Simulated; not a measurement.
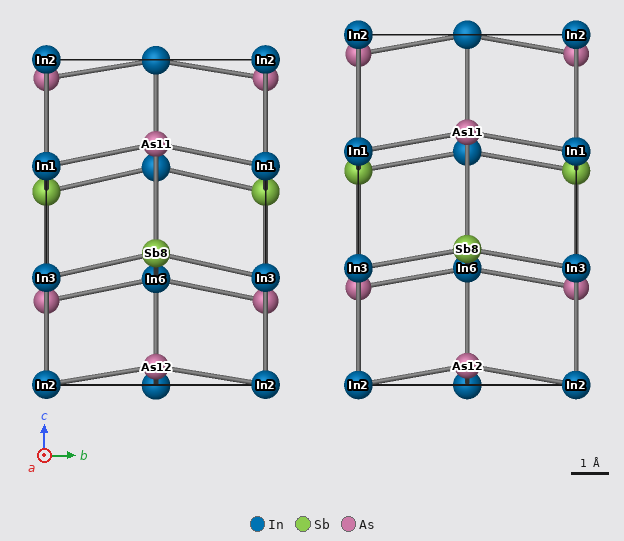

Two geometries of crystalline In3SbAs2 (a generated structure, set up in Pmmn) (coarse preliminary run), drawn at one scale. One is the start of a relaxation, the other its converged end. Style: ball-and-stick. Shown: the cell of the calculation, along the a axis.

These are results of DFT PBE, scalar-relativistic, plane waves, PAW, not measurements. (plane-wave cutoff 420 eV; k-point mesh 4 × 4 × 2; occupations gaussian; smearing width 0.1 eV; no spin polarisation; cell and atoms relaxed; force threshold 0.04 eV/Å; at most 70 steps)

Which of the two is the end point?

Answer. The left one is the relaxed one. The largest moves relative to the cell, 0.17 Å, are those of As atoms. Largest moves by element: As 0.17 Å, Sb 0.15 Å, In 0.06 Å. Cell: a 5.526 → 5.841 Å (+5.7 %), b 5.893 → 5.931 Å (+0.6 %), c 9.480 → 8.799 Å (−7.2 %). Volume −1.3 %. Near-neighbour distances that change, for instance: As–As 3.160 → 2.771 Å, In–In 3.160 → 2.885 Å, As–Sb 3.160 → 2.956 Å, In–Sb 2.812 → 3.001 Å. Among the angles between lasting bonds that change: Sb–In–Sb 158.6° → 153.3°, In–Sb–In 158.6° → 153.3°, Sb–In–Sb 159.9° → 154.8°. The space group stays Pmmn (No. 59). The energy falls by 106 meV per atom in 5 accepted moves (7 points after the start). The largest force component goes from 0.54 to 0.0096 eV/Å. The pressure goes from 1.05 to 0.00 GPa. The line search rejected the trial step at point 2 of the run, counted from 0. The SCF was repeated once at an unchanged geometry on a basis and grid sized afresh for the cell, which shifted the energy by less than 0.05 meV per atom at most. Cost: 2.8 min on 1 thread of Intel(R) Xeon(R) 6975P-C (Granite Rapids), with other jobs on the host, peak memory 0.88 GiB.
